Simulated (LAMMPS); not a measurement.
## Geometry relaxation, with input and output: InP

System: InP (2 atoms in the cell).
Method: classical potential InP.vashishta (style vashishta) (LAMMPS 22 Jul 2025 update 4).

The structure was built on a prototype by a generator. The geometry comes from this level: r2SCAN.

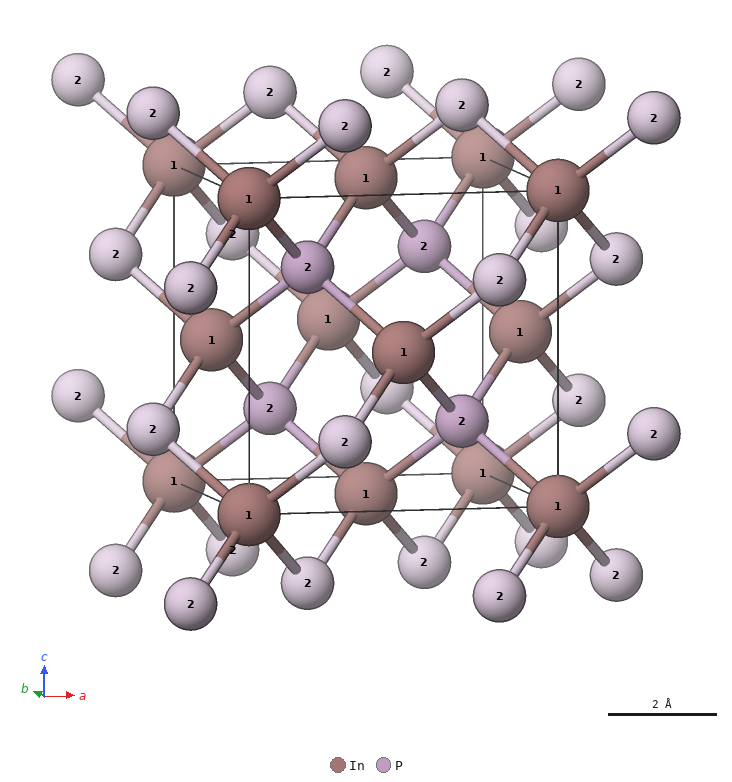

*The input geometry (ball-and-stick view of the cell 4 times as large as that of the calculation, set on its symmetry axes, seen slightly off an axis; neighbours outside the cell are drawn fainter; atoms are numbered from 1 in the order of the input).*

Input file:
```
units metal
boundary p p p
atom_style atomic
read_data data.lmp
pair_style vashishta
pair_coeff * * InP.vashishta In P
thermo_style custom step pe press pxx pyy pzz pyz pxz pxy vol fmax
thermo_modify format float %.8f
dump 1 all custom 10 dump.lmp id type x y z fx fy fz
dump_modify 1 sort id format float %.8f
thermo 10
fix 1 all box/relax tri 0.0 vmax 0.001
min_style cg
minimize 0.0 1.0e-6 400 4000
minimize 0.0 1.0e-6 400 4000
unfix 1
undump 1
write_dump all custom end.lmp id type x y z modify sort id format float %.8f
run 0
```

File data.lmp:
```
crystal

2 atoms
2 atom types

0.0 4.17728654 xlo xhi
0.0 3.61763627 ylo yhi
0.0 3.41074018 zlo zhi
2.08864327 2.08864327 1.20587876 xy xz yz

Masses

1 114.8180
2 30.9738

Atoms

1 1 4.17728654 0.00000000 0.00000000
2 2 2.08864327 1.20587876 0.85268505
```

Launch command:
```bash
lmp -in in.lmp -log none -nocite
```

What the program printed:
```
using 1 OpenMP thread(s) per MPI task
Reading data file ...
  triclinic box = (0 0 0) to (4.1772865 3.6176363 3.4107402) with tilt (2.0886433 2.0886433 1.2058788)
WARNING: Triclinic box skew is large. LAMMPS will run inefficiently. (src/src/domain.cpp:221)
  1 by 1 by 1 MPI processor grid
  reading atoms ...
  2 atoms
  read_data CPU = 0.000 seconds
Neighbor list info ...
  max neighbors/atom: 2000, page size: 100000
  master list distance cutoff = 8
  ghost atom cutoff = 8
  binsize = 4, bins = 3 2 1
  1 neighbor lists, perpetual/occasional/extra = 1 0 0
  (1) pair vashishta, perpetual
      attributes: full, newton on
      pair build: full/bin/atomonly
      stencil: full/bin/3d
      bin: standard
Setting up cg style minimization ...
  Unit style    : metal
  Current step  : 0
WARNING: Energy due to 6 extra global DOFs will be included in minimizer energies
 (src/src/min.cpp:222)
Per MPI rank memory allocation (min/avg/max) = 4.237 | 4.237 | 4.237 Mbytes
   Step         PotEng         Press           Pxx            Pyy            Pzz            Pyz            Pxz            Pxy           Volume          Fmax
         0  -6.96108548 -13606.92165127 -13606.92222365 -13606.92283518 -13606.91989498 -0.00033697 0.00000000 -0.00000000 51.54277577 0.00000004
        10  -6.96549744 -296.36500699 -277.93149883 -314.38867962 -296.77484253 -164.86283341 32.99307058 175.70653750 50.54546555 0.00951831
        20  -6.96550762 -0.26987481 -1.93957804 1.39266471 -0.26271110 -1.08892922 0.22496853 -0.63460454 50.52472414 0.00003960
        28  -6.96550762 -0.00205385 -0.00275300 -0.00133682 -0.00207173 0.00025828 0.01159938 0.01572028 50.52470541 0.00000027
Loop time of 0.000691791 on 1 procs for 28 steps with 2 atoms

57.1% CPU use with 1 MPI tasks x 1 OpenMP threads

Minimization stats:
  Stopping criterion = force tolerance
  Energy initial, next-to-last, final =
     -6.96108548046479  -6.96550761576471  -6.96550761576473
  Force two-norm initial, final = 0.75818983 8.3390068e-07
  Force max component initial, final = 0.43774114 5.7625013e-07
  Final line search alpha, max atom move = 1 5.7625013e-07
  Iterations, force evaluations = 28 49

MPI task timing breakdown:
Section |  min time  |  avg time  |  max time  |%varavg| %total
---------------------------------------------------------------
Pair    | 0.00023306 | 0.00023306 | 0.00023306 |   0.0 | 33.69
Neigh   | 0          | 0          | 0          |   0.0 |  0.00
Comm    | 7.783e-05  | 7.783e-05  | 7.783e-05  |   0.0 | 11.25
Output  | 4.7083e-05 | 4.7083e-05 | 4.7083e-05 |   0.0 |  6.81
Modify  | 0          | 0          | 0          |   0.0 |  0.00
Other   |            | 0.0003338  |            |       | 48.25

Nlocal:              2 ave           2 max           2 min
Histogram: 1 0 0 0 0 0 0 0 0 0
Nghost:            430 ave         430 max         430 min
Histogram: 1 0 0 0 0 0 0 0 0 0
Neighs:              0 ave           0 max           0 min
Histogram: 1 0 0 0 0 0 0 0 0 0
FullNghs:          172 ave         172 max         172 min
Histogram: 1 0 0 0 0 0 0 0 0 0

Total # of neighbors = 172
Ave neighs/atom = 86
Neighbor list builds = 0
Dangerous builds = 0
Setting up cg style minimization ...
  Unit style    : metal
  Current step  : 28
WARNING: Energy due to 6 extra global DOFs will be included in minimizer energies
 (src/src/min.cpp:222)
Per MPI rank memory allocation (min/avg/max) = 5.487 | 5.487 | 5.487 Mbytes
   Step         PotEng         Press           Pxx            Pyy            Pzz            Pyz            Pxz            Pxy           Volume          Fmax
        28  -6.96550762 -0.00205385 -0.00275300 -0.00133682 -0.00207173 0.00025828 0.01159938 0.01572028 50.52470541 0.00000027
        29  -6.96550762 0.00156317 0.00111996 0.00203766 0.00153191 0.00011289 0.00165451 0.00041040 50.52470516 0.00000005
Loop time of 5.9316e-05 on 1 procs for 1 steps with 2 atoms

101.2% CPU use with 1 MPI tasks x 1 OpenMP threads

Minimization stats:
  Stopping criterion = force tolerance
  Energy initial, next-to-last, final =
     -6.96550761576473  -6.96550761576473  -6.96550761576474
  Force two-norm initial, final = 8.29538e-07 1.3490669e-07
  Force max component initial, final = 5.7243087e-07 6.4257787e-08
  Final line search alpha, max atom move = 1 6.4257787e-08
  Iterations, force evaluations = 1 2

MPI task timing breakdown:
Section |  min time  |  avg time  |  max time  |%varavg| %total
---------------------------------------------------------------
Pair    | 1.5211e-05 | 1.5211e-05 | 1.5211e-05 |   0.0 | 25.64
Neigh   | 0          | 0          | 0          |   0.0 |  0.00
Comm    | 4.999e-06  | 4.999e-06  | 4.999e-06  |   0.0 |  8.43
Output  | 0          | 0          | 0          |   0.0 |  0.00
Modify  | 0          | 0          | 0          |   0.0 |  0.00
Other   |            | 3.911e-05  |            |       | 65.93

Nlocal:              2 ave           2 max           2 min
Histogram: 1 0 0 0 0 0 0 0 0 0
Nghost:            430 ave         430 max         430 min
Histogram: 1 0 0 0 0 0 0 0 0 0
Neighs:              0 ave           0 max           0 min
Histogram: 1 0 0 0 0 0 0 0 0 0
FullNghs:          172 ave         172 max         172 min
Histogram: 1 0 0 0 0 0 0 0 0 0

Total # of neighbors = 172
Ave neighs/atom = 86
Neighbor list builds = 0
Dangerous builds = 0
WARNING: No fixes with time integration, atoms won't move
Setting up Verlet run ...
  Unit style    : metal
  Current step  : 29
  Time step     : 0.001
Per MPI rank memory allocation (min/avg/max) = 3.112 | 3.112 | 3.112 Mbytes
   Step         PotEng         Press           Pxx            Pyy            Pzz            Pyz            Pxz            Pxy           Volume          Fmax
        29  -6.96550762 0.00156318 0.00111996 0.00203766 0.00153191 0.00011289 0.00165451 0.00041040 50.52470516 0.00000005
Loop time of 1.481e-06 on 1 procs for 0 steps with 2 atoms

135.0% CPU use with 1 MPI tasks x 1 OpenMP threads

MPI task timing breakdown:
Section |  min time  |  avg time  |  max time  |%varavg| %total
---------------------------------------------------------------
Pair    | 0          | 0          | 0          |   0.0 |  0.00
Neigh   | 0          | 0          | 0          |   0.0 |  0.00
Comm    | 0          | 0          | 0          |   0.0 |  0.00
Output  | 0          | 0          | 0          |   0.0 |  0.00
Modify  | 0          | 0          | 0          |   0.0 |  0.00
Other   |            | 1.481e-06  |            |       |100.00

Nlocal:              2 ave           2 max           2 min
Histogram: 1 0 0 0 0 0 0 0 0 0
Nghost:            430 ave         430 max         430 min
Histogram: 1 0 0 0 0 0 0 0 0 0
Neighs:              0 ave           0 max           0 min
Histogram: 1 0 0 0 0 0 0 0 0 0
FullNghs:          172 ave         172 max         172 min
Histogram: 1 0 0 0 0 0 0 0 0 0

Total # of neighbors = 172
Ave neighs/atom = 86
Neighbor list builds = 0
Dangerous builds = 0
```

Trajectory as extended XYZ (Å, eV, eV/Å), 5 frames, from step=0 to step=29:
```
2
Lattice="4.1773 0.0000 0.0000 2.0886 3.6176 0.0000 2.0886 1.2059 3.4107" Properties=species:S:1:pos:R:3:forces:R:3 step=0 energy=-6.96109 pressure_GPa=-1.36
In    0.0000    0.0000    0.0000    0.0000   0.0000   0.0000
P     2.0886    1.2059    0.8527    0.0000   0.0000   0.0000
2
Lattice="4.1498 0.0000 0.0000 2.0755 3.5944 0.0000 2.0768 1.2005 3.3886" Properties=species:S:1:pos:R:3:forces:R:3 step=10 energy=-6.96550 pressure_GPa=-0.03
In    0.0145    0.0118    0.0111   -0.0095  -0.0006   0.0000
P     2.0885    1.2102    0.8582    0.0095   0.0006   0.0000
2
Lattice="4.1496 0.0000 0.0000 2.0748 3.5937 0.0000 2.0748 1.1979 3.3881" Properties=species:S:1:pos:R:3:forces:R:3 step=20 energy=-6.96551 pressure_GPa=-0.00
In    0.0138    0.0120    0.0113    0.0000   0.0000   0.0000
P     2.0886    1.2099    0.8583    0.0000   0.0000   0.0000
2
Lattice="4.1496 0.0000 0.0000 2.0748 3.5937 0.0000 2.0748 1.1979 3.3881" Properties=species:S:1:pos:R:3:forces:R:3 step=28 energy=-6.96551 pressure_GPa=-0.00
In    0.0138    0.0120    0.0113    0.0000   0.0000   0.0000
P     2.0886    1.2099    0.8583    0.0000   0.0000   0.0000
2
Lattice="4.1496 0.0000 0.0000 2.0748 3.5937 0.0000 2.0748 1.1979 3.3881" Properties=species:S:1:pos:R:3:forces:R:3 step=29 energy=-6.96551 pressure_GPa=0.00
In    4.1634    0.0120    0.0113    0.0000   0.0000   0.0000
P     2.0886    1.2099    0.8583    0.0000   0.0000   0.0000
```

Key numbers:

| quantity | value |
| --- | --- |
| outcome | converged |
| space group (tolerance 0.01 Å) | F-43m (216) |
| potential energy | −6.9655 eV |
| pressure | 0.00 GPa |
| final volume | 50.52 Å³ |
| final cell | a = 4.150 Å, b = 4.150 Å, c = 4.150 Å, α = 60.00°, β = 60.00°, γ = 60.00° |
| hardware | 1 thread of Arm Neoverse V1, 24 GiB of memory available, shared host |
| peak memory | 0.03 GiB |

Time and hardware: the LAMMPS run behind this (2 atoms in its input) took 0.12 s of wall time on one thread of Arm Neoverse V1. The machine was shared with other jobs, which can slow a run.
